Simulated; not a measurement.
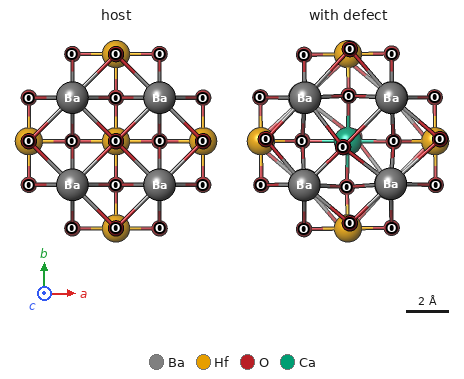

Left: perfect BaHfO₃. Right: the same region with one point defect, after relaxing the atoms in a supercell of 40 sites. The picture is a ball-and-stick view of the atoms within 5.4 Å of one point, in a slice 4.2 Å thick across the line of sight, seen along the c axis.

Computed with DFT, PBEsol, PAW, plane waves. (plane-wave cutoff 420 eV; k-point mesh 1 × 1 × 1; mesh shifted by (0.25, 0.25, 0.25); collinear spin) Fermi-Dirac smearing of 0.01 eV. A uniform background neutralises the charged cell. The axes drawn are those of the host's conventional cell.

Q: Which defect is it?

A: A hafnium atom is replaced by calcium.

The charge state of the cell is −1.

Q: What does the relaxation do around it?

A: In the host the Hf atom has 6 O at 2.08 Å; the Ca atom ends with 6 O at 2.20 to 2.22 Å. Of the host's atoms, an oxygen atom moves furthest from its site, by 0.39 Å. The cell's net moment is 1.00 μB.

Limits of the set-up: the periodic images lie only 8.3 Å apart, so the values are limited by the cell's size; the cell is charged, on a uniform background, and energies carry no finite-size correction.

A run of the calculation behind this (40 atoms in its input, 3 SCF iterations) needed 11 s of wall time on one NVIDIA GB200 GPU, with 8 threads of Arm Neoverse V2. The machine was shared with other jobs. The program was a development build.
